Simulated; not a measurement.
# Calculations on HRu₁₂

### Relaxation

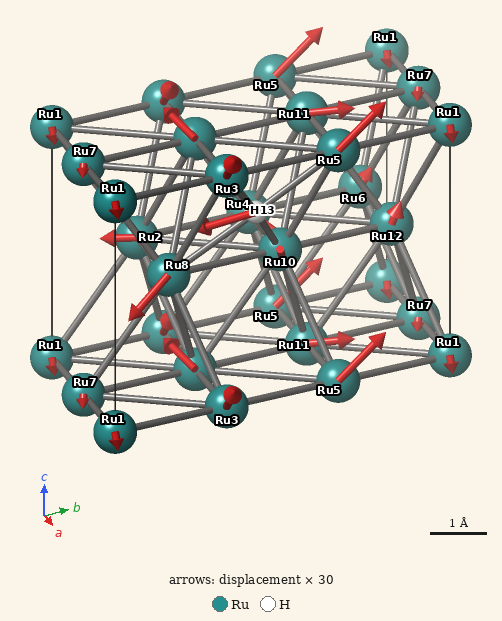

This is a relaxation of a defect cell of composition HRu₁₂. The starting structure is drawn; red arrows show the displacements, 30 times their true length.

The picture is a ball-and-stick view of the cell of the calculation, seen slightly off an axis.

It is an interstitial H in hcp Ru. The run prepares the start of a later molecular dynamics calculation, from a guessed geometry.

Theory: DFT PBE-D3(BJ), scalar-relativistic, plane waves, PAW. (plane-wave cutoff 420 eV; k-point mesh 2 × 2 × 3; occupations fermi dirac; smearing width 0.05 eV; no spin polarisation; atoms relaxed in a fixed cell; force threshold 0.08 eV/Å; at most 25 steps)

**What did the optimiser do to the structure, and how much energy did it gain?**

Over 3 geometry steps the energy falls by 0.116 eV per cell of the calculation. Largest force component: 0.95 eV/Å at the start, 0.05 eV/Å at the end. The atom that moves furthest is the H atom (0.043 Å roughly along [−3 −2 −1]). Largest moves by element: H 0.043 Å, Ru 0.041 Å. The cell stays as it was. Among the contacts that change: H–Ru 1.853 → 1.930 Å, Ru–Ru 2.700 → 2.766 Å, Ru–Ru 2.700 → 2.634 Å, Ru–Ru 2.646 → 2.708 Å. Among the angles between lasting bonds that change: Ru–H–Ru 177.3° → 179.8°, Ru–H–Ru 177.7° → 179.8°. Cost: 14 s on 2 threads of Intel(R) Xeon(R) Platinum 8259CL CPU @ 2.50GHz (Skylake/Cascade Lake), with other jobs on the host, peak memory 0.63 GiB.

Limits of the set-up: the k-point mesh may be coarse for a cell with partly filled bands; the periodic images lie only 4.3 Å apart, so the values are limited by the cell's size.

### Dynamics

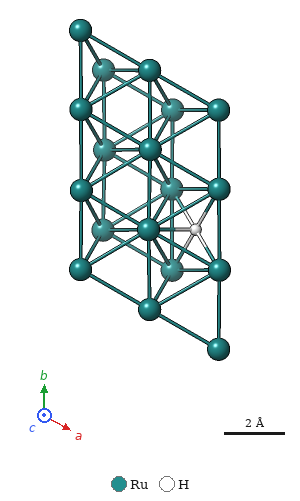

Starting frame of a dynamics run of Ru with an interstitial H (13 atoms in the cell). Style: ball-and-stick. Shown: the simulation cell, along the c axis. Bonds to atoms that aren't drawn are left out.

Computed with DFT PBE-D3(BJ), scalar-relativistic, plane waves, PAW.

Input
```yaml
crystal:
  lattice:
    - [5.4, 0.0, 0.0]
    - [-4.05, 7.014806, 0.0]
    - [0.0, 0.0, 4.2768]
  atoms:
    - { symbol: Ru, position: [0.00050357, 0.00020464, -0.00263387] }
    - { symbol: Ru, position: [0.16294218, 0.21916976, 0.4996705] }
    - { symbol: Ru, position: [0.00622207, 0.33293687, 0.00427825] }
    - { symbol: Ru, position: [0.17490365, 0.55815664, 0.49737654] }
    - { symbol: Ru, position: [0.00359963, 0.67075548, 0.0069056] }
    - { symbol: Ru, position: [0.1673335, 0.88995321, 0.50281244] }
    - { symbol: Ru, position: [0.50071686, -0.00023128, -0.00173625] }
    - { symbol: Ru, position: [0.66410856, 0.21868115, 0.49360791] }
    - { symbol: Ru, position: [0.49296084, 0.33146768, 0.00288746] }
    - { symbol: Ru, position: [0.66164586, 0.55684088, 0.49597772] }
    - { symbol: Ru, position: [0.50496041, 0.67057026, 0.00101342] }
    - { symbol: Ru, position: [0.66767448, 0.88960442, 0.50341436] }
    - { symbol: H, position: [0.83413099, 0.44498159, 0.74919931] }
basis:
  ecutwfc: 420.0
kpoints:
  mp_grid: { grid: [2, 2, 3] }
hamiltonian:
  xc: pbe
  dispersion: d3bj
scf:
  occupations: { method: fermi_dirac, width: 0.05 }
  lower_state_search: "off"
md:
  timestep: 0.75
  n_steps: 300
  ensemble: nvt_nose_hoover
  temperature: 1200.0
  initial_velocities: maxwell_boltzmann
  seed: 292519
  nose_hoover: { tau: 50.0, chain_length: 3 }
```

Launched with:
```bash
dft run input.yaml --threads 2 --pin off --max-ram 5120MiB --backend cpu --events-out ev --progress --plain --runs-dir out
```

Q: Predict how the run goes.

A: Over the second half the temperature averages 1217 K (spread ±150 K). The temperature is still climbing (855 K in the second quarter, 1301 K in the last), so the run isn't equilibrated. The potential energy still changes at the end, so equilibrium isn't shown. The potential energy in the second half lies on average 144 meV per atom above the first frame. Root-mean-square distances from the starting positions over the second half, with the common drift of all atoms taken out: H 0.35 Å, Ru 0.15 Å. Against the typical shortest distance between atoms in the first frame, about 2.6 Å these are wide excursions, but the first-neighbour bonds of the start all hold: the network flexes, or its layers or units shift against each other, without breaking. The conserved quantity stays between 0 and 0.15 meV per atom of its start. A straight-line fit has a slope that amounts to +0.071 meV per atom over 225 fs (under 0.1 % of the mean kinetic energy), its mean offset in the second half is under 0.1 %, and the ripple about the line is under 0.1 % of the kinetic energy's fluctuation. With a drift under 2 % and a ripple under 7 %, the integration is accurate.

Along the run (each row but the first and the last is the mean over the interval that it begins):

| time (fs) | potential energy (meV/atom) | T (K) |
| --- | --- | --- |
| 0.0 | 0.0 | 1200 |
| 22.5 | 117.2 | 267 |
| 45.0 | 83.1 | 700 |
| 67.5 | 80.7 | 944 |
| 90.0 | 122.7 | 733 |
| 112.5 | 101.1 | 1130 |
| 135.0 | 124.9 | 1187 |
| 157.5 | 160.4 | 1088 |
| 180.0 | 159.6 | 1306 |
| 202.5 | 174.4 | 1355 |
| 225.0 | 137.1 | 1744 |

The paths of the atoms:

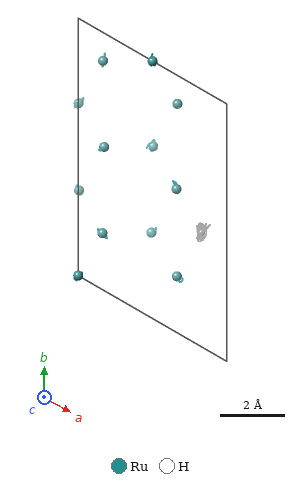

Limits of the set-up: the k-point mesh may be coarse for a cell with partly filled bands; the periodic images lie only 4.3 Å apart, so the values are limited by the cell's size.

Cost: 12 min on 2 threads of Intel(R) Xeon(R) Platinum 8259CL CPU @ 2.50GHz (Skylake/Cascade Lake) (shared host), peak memory 0.73 GiB.

### Energy conservation

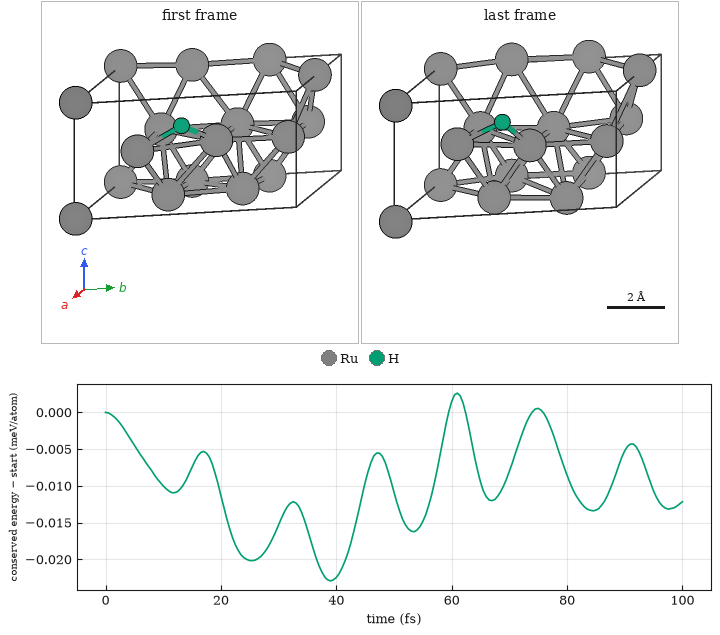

First-principles dynamics of Ru with an interstitial H (13 atoms in the cell), 100 fs long. It starts from the last geometry of an earlier run. A ball-and-stick model of the simulation cell, seen slightly off an axis. Bonds to atoms that aren't drawn are left out.

Theory: DFT PBE-D3(BJ), scalar-relativistic, plane waves, PAW. Set-up: plane-wave cutoff 420 eV; k-point mesh 2 × 2 × 3; Fermi-Dirac smearing 0.05 eV; Nosé-Hoover thermostat (NVT); set temperature 1680 K; time step 0.5 fs; thermostat time 100.0 fs.

The input:
```yaml
crystal:
  lattice:
    - [5.4, 0.0, 0.0]
    - [-4.05, 7.014806, 0.0]
    - [0.0, 0.0, 4.2768]
  atoms:
    - { symbol: Ru, position: [-0.00117937, 0.00605214, 0.00880482] }
    - { symbol: Ru, position: [0.16199074, 0.2213164, 0.49267436] }
    - { symbol: Ru, position: [0.03014783, 0.33507547, -0.00775503] }
    - { symbol: Ru, position: [0.18290166, 0.56993048, 0.50455299] }
    - { symbol: Ru, position: [0.0215465, 0.68213775, -0.00327359] }
    - { symbol: Ru, position: [0.1515838, 0.88199659, 0.48040295] }
    - { symbol: Ru, position: [0.49026798, -0.01842279, -0.01940191] }
    - { symbol: Ru, position: [0.70313535, 0.22437455, 0.4730305] }
    - { symbol: Ru, position: [0.49521371, 0.32102906, 0.02290405] }
    - { symbol: Ru, position: [0.65265666, 0.57012409, 0.51417109] }
    - { symbol: Ru, position: [0.46216732, 0.64992205, 0.02915695] }
    - { symbol: Ru, position: [0.65709654, 0.89452055, 0.50868845] }
    - { symbol: H, position: [0.83843017, 0.4503319, 0.71094344] }
basis:
  ecutwfc: 420.0
kpoints:
  mp_grid: { grid: [2, 2, 3] }
hamiltonian:
  xc: pbe
  dispersion: d3bj
scf:
  occupations: { method: fermi_dirac, width: 0.05 }
  lower_state_search: "off"
  max_iter: 92
md:
  timestep: 0.5
  n_steps: 200
  ensemble: nvt_nose_hoover
  temperature: 1680.0
  initial_velocities: zero
  seed: 686334
  nose_hoover: { tau: 100.0, chain_length: 1 }
```

Launched with:
```bash
dft run input.yaml --threads 2 --pin off --max-ram 5120MiB --backend cpu --events-out ev --progress --plain --runs-dir out
```

> Is this trajectory numerically sound?

The conserved quantity stays between −0.023 and 0.0026 meV per atom of its start. A straight-line fit has a slope that amounts to +0.0025 meV per atom over 100 fs (under 0.1 % of the mean kinetic energy), its mean offset in the second half is under 0.1 %, and the ripple about the line is under 0.1 % of the kinetic energy's fluctuation. With a drift under 2 % and a ripple under 7 %, the integration is accurate. The atoms start at rest, so the thermostat has only the motion that the forces set off to work on. Over the second half the temperature averages 664 K (spread ±148 K). That is still far from the set 1680 K: the thermostat hasn't settled it within this run. The potential energy in the second half lies on average 46.2 meV per atom below the first frame.

Limits of the set-up: the k-point mesh may be coarse for a cell with partly filled bands; the periodic images lie only 4.3 Å apart, so the values are limited by the cell's size.
